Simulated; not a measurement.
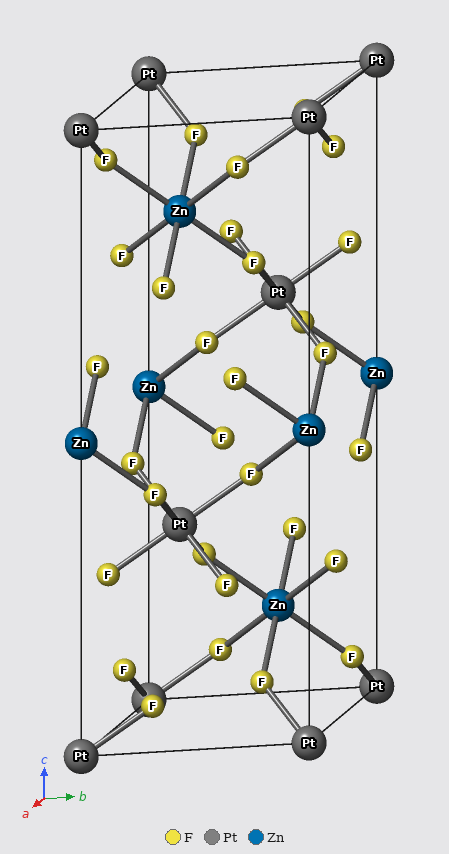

Drawn in the ball-and-stick manner and seen slightly off an axis. The conventional unit cell is drawn as a box. Cell: a = 5.04 Å, b = 5.04 Å, c = 13.95 Å, α = 90.00°, β = 90.00°, γ = 120.00°.

Provenance: a generated cell, made by putting these elements into a known structure type (the compound may or may not exist in this form); not relaxed. It was run through an electronic-structure code as a DFT input.

### Describe the arrangement of the atoms.

The formula is ZnPtF6. Space group: R-3 (No. 148). Lattice: rhombohedral (trigonal R). Content of the cell: 3 Zn, 3 Pt, 18 F (Z = 3). The F atoms are each bonded to one Pt and one Zn in a bent arrangement (about 1.9 Å to Pt, 2.1 Å to Zn). Pt is coordinated by six F in an octahedral arrangement at about 1.9 Å. Zn bonds to six F in an octahedral arrangement at about 2.1 Å. The bonds build a three-dimensional framework.

Setup: unnamed code, DFT, PAW plane waves, r2SCAN; wavefunction cutoff 500 eV, k-points about 0.25 Å⁻¹ apart, Gaussian smearing of 0.062 eV, no spin polarisation.

### Is the electronic structure metallic or gapped?

A semiconductor at this level, with a gap of 2.96 eV on the k-mesh.

### What net charge does each kind of atom have (Bader)?

Zn +1.57 e; Pt +2.15 e; F -0.62 e.

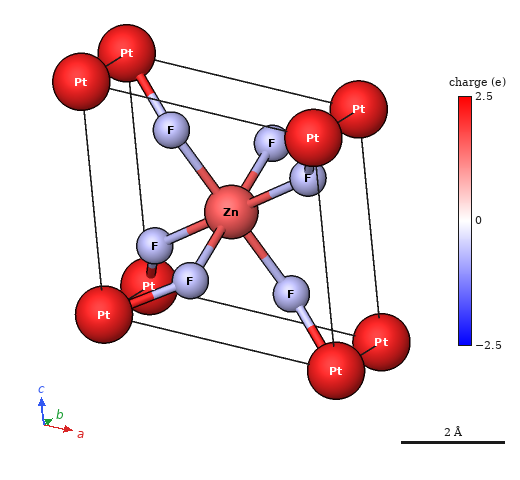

The atoms coloured by those charges. The run's cell of 8 atoms is drawn, so axes and origin can differ from the first picture.

### Can this geometry be taken as optimised?

No. The largest force is 2.19 eV/Å, on F. The pressure is 5.5 GPa, so the cell would expand.

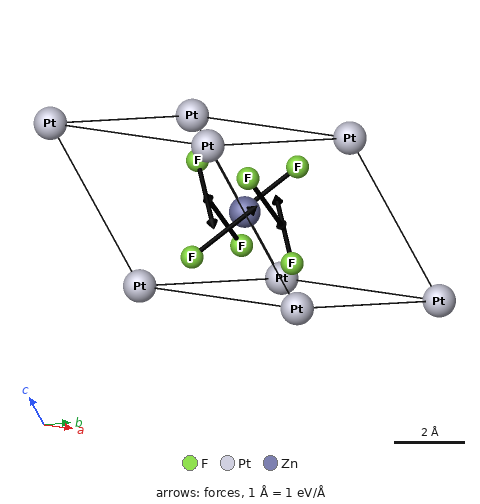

The forces as arrows. The run's cell of 8 atoms is drawn, so axes and origin can differ from the first picture.

Cost: the run behind this (8 atoms in its input) needed 72 s (wall time) on one thread (processor not recorded). The program was a development build.
